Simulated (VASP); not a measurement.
**A series of single points on BAs**

System: BAs (Pm-3m, 2 atoms in the cell).
Method: Kohn-Sham DFT of a periodic cell, PBE, VASP PAW PBE potentials, recommended, no spin polarisation (VASP 6.6.1).

The 7 runs differ only in the geometry, by an even scaling of the cell at fixed fractional positions. The structure was built on a prototype by a generator; it need not be a known phase.

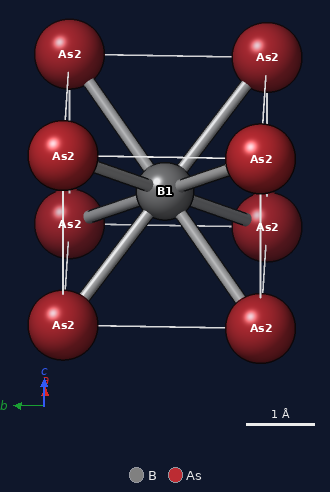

Figure 1. The structure of run 4 (ball-and-stick view of the cell of the calculation, seen at an oblique angle; atoms are numbered from 1 in the order of the input).

## INCAR of run 4
```
PREC     = Accurate       # precision mode
ENCUT    = 520            # plane-wave cutoff, eV
EDIFF    = 1E-7           # SCF threshold, eV
ISMEAR   = -1             # smearing method
SIGMA    = 0.05           # smearing width, eV
LREAL    = False          # projectors in reciprocal space
LASPH    = True           # aspherical terms in the spheres
NELM     = 100            # most SCF steps
ALGO     = Normal         # electronic algorithm
ISIF     = 2              # what is computed and relaxed
LWAVE    = False          # write WAVECAR
LCHARG   = True           # write CHGCAR
GGA      = PE             # functional
LELF     = True           # ELF
LVHAR    = True         
NBANDS   = 11             # bands
```

## KPOINTS of run 4
```
Automatic mesh
0
Gamma
  9 9 9
```

## POSCAR of run 4
```
BAs
1.0
    2.9343700000      0.0000000000      0.0000000000
    0.0000000000      2.9343700000      0.0000000000
    0.0000000000      0.0000000000      2.9343700000
B As
1 1
Direct
    0.5000000000      0.5000000000      0.5000000000
    0.0000000000      0.0000000000      0.0000000000
```

Command:
```bash
cat potpaw_PBE.64/B/POTCAR potpaw_PBE.64/As/POTCAR > POTCAR
mpirun -np 1 vasp_std > vasp.out
```

Run 5 has the same physical settings and fractional positions; its lattice vectors (Å) are:
```
   2.953803    0.000000    0.000000
   0.000000    2.953803    0.000000
   0.000000    0.000000    2.953803
```

## Results, with one run withheld

```csv
run,volume per atom (Å³),"free energy per atom, from the lowest run given (meV)",pressure (GPa)
1,11.875,18.76,7.89
2,12.128,8.54,5.09
3,12.381,2.48,2.63
4,12.633,0.00,0.50
5,12.886,?,?
6,13.139,4.45,−3.23
7,13.391,10.81,−4.84
```

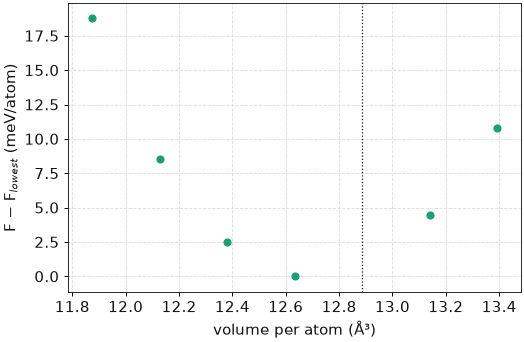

Figure 2. Free energy per atom of the runs given; the dotted line marks run 5.

What should run 5 give?

A cubic polynomial in V^(−2/3) (the Birch–Murnaghan form), fitted to the 6 runs given, misses them by at most 0.04 meV per atom. With x = V^(−2/3) − 0.18495 Å⁻², it reads F = 0.27016 + 641.25 x + 2.6779e+05 x² + 2.775e+05 x³ (meV per atom). At run 5 it gives 0.76 meV per atom, and the run itself gives 0.76. The slope of the fit gives a pressure −dF/dV of −1.46 GPa there, and the run prints −1.46 GPa. The fit has its minimum at 12.696 Å³ per atom, where V d²F/dV² gives 101 GPa: the bulk modulus at this level, since symmetry fixes the shape and the positions.

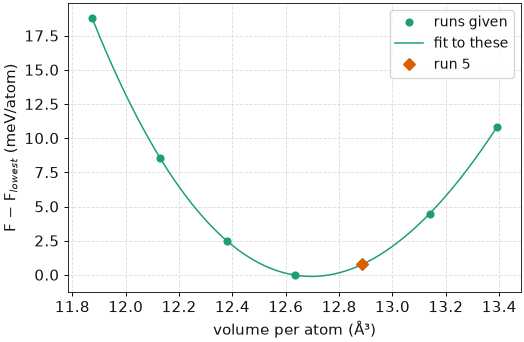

Figure 3. The fit and the withheld run.

## OSZICAR and lines of OUTCAR (run 5)
```
N       E                     dE             d eps       ncg     rms          rms(c)
DAV:   1     0.835830950917E+01    0.83583E+01   -0.39539E+03   770   0.651E+02
DAV:   2    -0.804654564306E+01   -0.16405E+02   -0.15698E+02  1109   0.967E+01
DAV:   3    -0.847548553939E+01   -0.42894E+00   -0.42520E+00   920   0.120E+01
DAV:   4    -0.847622638529E+01   -0.74085E-03   -0.74076E-03   902   0.573E-01
DAV:   5    -0.847622687948E+01   -0.49419E-06   -0.49461E-06   911   0.164E-02    0.308E+00
DAV:   6    -0.835088417515E+01    0.12534E+00   -0.46135E-01   833   0.237E+00    0.162E+00
DAV:   7    -0.834721622447E+01    0.36680E-02   -0.42401E-02   923   0.103E+00    0.805E-01
DAV:   8    -0.834650475429E+01    0.71147E-03   -0.25587E-03   848   0.326E-01    0.524E-02
DAV:   9    -0.834646032409E+01    0.44430E-04   -0.33908E-04   872   0.722E-02    0.206E-02
DAV:  10    -0.834646167461E+01   -0.13505E-05   -0.15265E-05   884   0.288E-02    0.237E-03
DAV:  11    -0.834646138413E+01    0.29048E-06   -0.32050E-07   879   0.317E-03    0.648E-04
DAV:  12    -0.834646124655E+01    0.13758E-06   -0.17302E-08   484   0.799E-04    0.142E-04
DAV:  13    -0.834646124447E+01    0.20860E-08   -0.65813E-10   448   0.177E-04
   1 F= -.83464612E+01 E0= -.83412854E+01  d E =-.103516E-01
[... from OUTCAR:]
  free energy    TOTEN  =        -8.34646124 eV
  energy without entropy =       -8.33610963  energy(sigma->0) =       -8.34128544
 E-fermi :   6.8244     XC(G=0): -11.3514     alpha+bet :-12.8656
  free  energy   TOTEN  =        -8.3464612445 eV
  energy  without entropy=       -8.3361096285  energy(sigma->0) =       -8.34128544
```

Wall times with 2 atoms in the input: PBE equation of state (6 runs), 6.6 to 9 s each; PBE single point, 8.2 s. They ran on one MPI rank of Intel Xeon Platinum 8488C (Sapphire Rapids). This isn't a like-for-like benchmark. The hosts were shared with other jobs.
